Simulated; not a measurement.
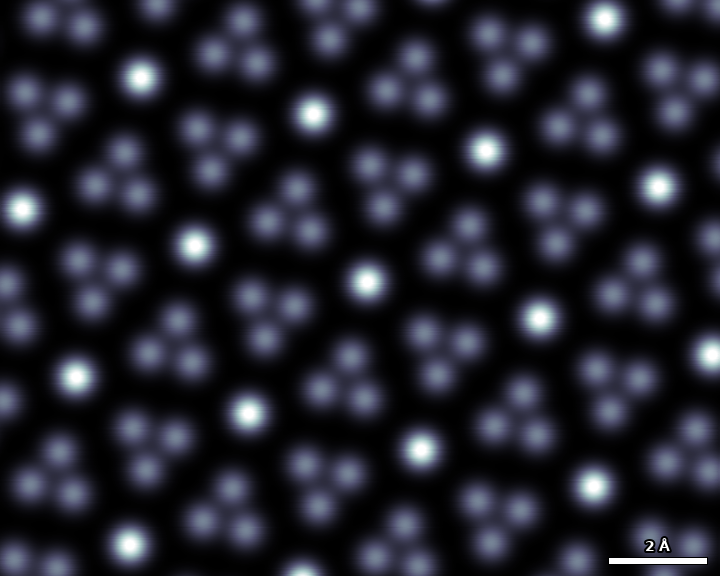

Dark-field STEM-like image of Co. Simulated incoherent Z contrast: every atom adds Z^1.6 spread by a probe of 0.61 Å full width; channelling and multiple scattering are left out. A slight drift was added.

> Give the net of the columns and its spacings.

The pattern repeats on a hexagonal net with a repeat of 3.6 Å.

> Which plane group does this projection have?

p6mm: sixfold points with mirror lines through them.

> How many columns does the smallest repeating cell hold, and how many levels of brightness?

7 columns in the primitive cell of 11.5 Å², with 2 levels of brightness (about 100, 50 % of the brightest, counted from the darkest point).

The crystal is Co (Pm-3n, No. 223) seen along [111]. Atomic positions: the geometry relaxed with DFT PBE, scalar-relativistic, plane waves, PAW; the starting structure was generated, so it need not be a known form of this composition.

The PBE cell relaxation behind this (8 atoms in its input) took 2.1 min of wall time on one thread (processor not recorded). The program was a development build.
